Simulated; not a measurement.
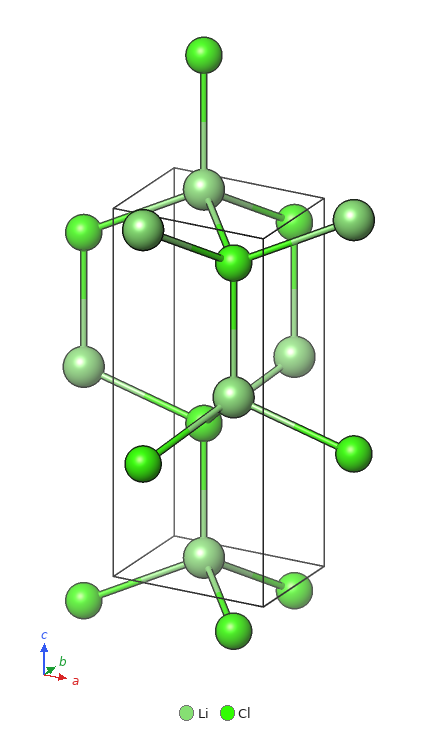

The structure above is drawn in ball-and-stick style and viewed slightly off an axis. One conventional unit cell is framed, with atoms on its boundary repeated. Atoms of adjacent cells appear where they bond to atoms in the box.

LiCl, wurtzite, space group P6_3mc (No. 186), a = 3.731 Å, b = 3.731 Å, c = 6.456 Å, α = 90.00°, β = 90.00°, γ = 120.00°. Its origin is a structure type filled with these elements by a generator (whether the compound takes this form wasn't checked). The cell was then strained or its atoms displaced on purpose. A calculation with the program used it as input.

This one geometry was computed with an electronic-structure code (DFT, plane waves, PAW) at three levels of theory: HSE06, r2SCAN and PBE. It was relaxed with r2SCAN and then strained.

Question: How does the band gap change with the level of theory?

Answer: PBE: a gap of 6.11 eV, direct; r2SCAN: a gap of 6.78 eV, direct; HSE06: a gap of 7.45 eV, direct.

Question: Collect the results in a table.

Answer:
| level | cutoff (eV) | k-mesh of the run's cell | gap (eV) | pressure (GPa) |
| --- | --- | --- | --- | --- |
| HSE06 | 420 | 6×6×4 | 7.45 | 1.6 |
| r2SCAN | 500 | 12×12×4 | 6.78 | 1.4 |
| PBE | 420 | 12×12×4 | 6.11 | 2.1 |

Gaps are taken on the k-mesh, the band path or extra points of each run.

Wall times with 4 atoms in the input: PBE single point, 2.8 s; r2SCAN single point, 5.5 s; HSE06 single point, 48 s. They ran on 4 threads (processor not recorded). Launch command: `dft run input.yaml --threads 4 --pin off --max-ram 3686MiB --backend cpu --events-out ev --progress --plain --runs-dir out`. Each time covers all that its run computed. The program was a development build.
